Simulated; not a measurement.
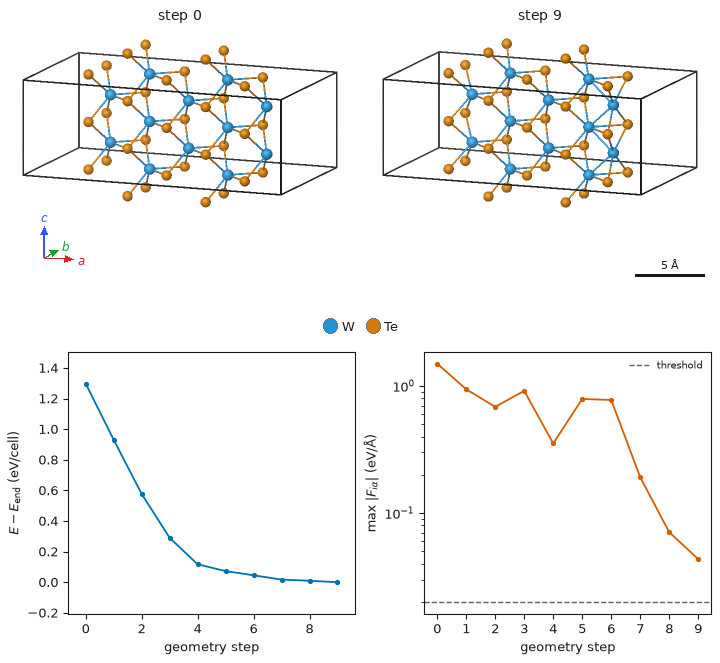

First and last geometry of a relaxation of a wire of composition Te₂W, with the history of the run. The picture is a ball-and-stick view of the 2 repeat of the cell, with the vacuum cut short (origin shifted), seen slightly off an axis.

Case: zigzag ribbon, 5 formula units a period, edge spins opposed.

Computed with DFT PBE, scalar-relativistic, plane waves, PAW. (plane-wave cutoff 420 eV; k-point mesh 1 × 1 × 15; occupations gaussian; smearing width 0.05 eV; collinear spin; cell relaxed at fixed a, b, alpha, beta, gamma; force threshold 0.02 eV/Å; at most 45 steps)

**Did the run converge, and what did it change?**

The run was cut off at its time limit before the relaxation converged, so the last structure is only a point on the way. The energy falls by 1.298 eV per cell of the calculation in 9 geometry steps. The largest force component goes from 1.5 to 0.043 eV/Å. A W atom moves most relative to the layer's centre: 1.06 Å. Largest moves by element: W 1.06 Å, Te 0.36 Å. Along the periodic axis the drawn cell goes c 7.117 → 7.177 Å (+0.8 %). Among the contacts that change: W–W 3.558 → 2.637 Å, Te–W 2.740 → 3.033 Å, Te–W 2.740 → 2.792 Å, Te–W 2.740 → 2.713 Å. New near contacts form: W–W (3.56 → 2.64 Å). Among the angles between lasting bonds that change: Te–W–Te 136.0° → 165.5°, Te–W–Te 82.9° → 95.4°, Te–W–Te 136.0° → 127.9°. The program noted that the starting moments weren't kept.

A run of the PBE cell relaxation behind this (15 atoms in its input) was stopped at its time limit after 46 min of wall time on 4 threads of Arm Neoverse V1, with a peak memory of 3.7 GiB. Launch command: `dft run input.yaml --threads 4 --pin off --max-ram 9216MiB --backend cpu --events-out ev --progress --plain --runs-dir out`. The host was shared, and the program was a development build.
